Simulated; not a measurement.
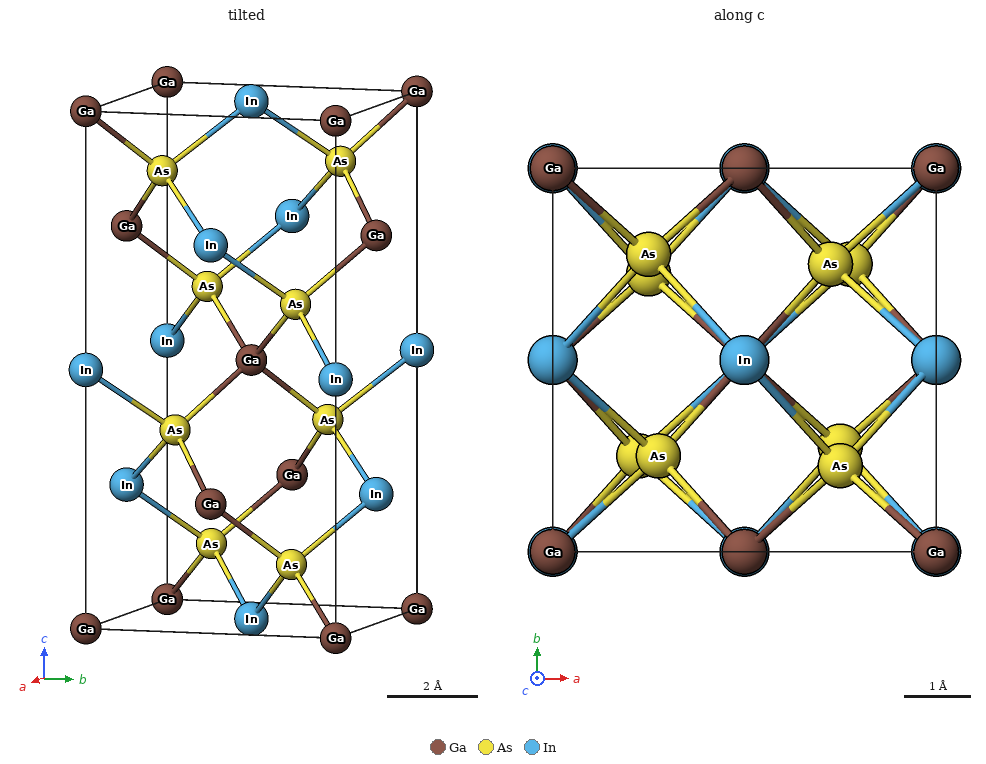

Shown here is a ball-and-stick view of the crystal, taken slightly off an axis and along the c axis. The lines enclose the conventional unit cell; boundary atoms appear with their images.

InGaAs2, space group I-42d (No. 122), a = 5.90 Å, b = 5.90 Å, c = 11.70 Å, α = 90.00°, β = 90.00°, γ = 90.00°.

Computed with DFT, HSE06, plane waves, PAW. Settings: wavefunction cutoff 420 eV, k-points about 0.38 Å⁻¹ apart, Fermi-Dirac smearing of 0.02 eV, no spin polarisation.

Question: Does it come out as a metal, or with a gap?

Answer: A semiconductor at this level, with a gap of 0.78 eV, direct.

Question: Which way would the volume go on relaxing?

Answer: The computed pressure is 0.2 GPa (compressed: it would expand).

Starting structure: a structure type filled with these elements by a generator (whether the compound takes this form wasn't checked). Earlier steps of the study may have refined or changed the cell and positions. The program was used for an electronic-structure calculation on it.

Time and hardware: the HSE06 single point behind this (8 atoms in its input) needed 1.8 min of wall time on one NVIDIA H100 GPU, with 2 threads of AMD EPYC 7R13 (Zen 3). The host was shared with other jobs. The program was a development build.
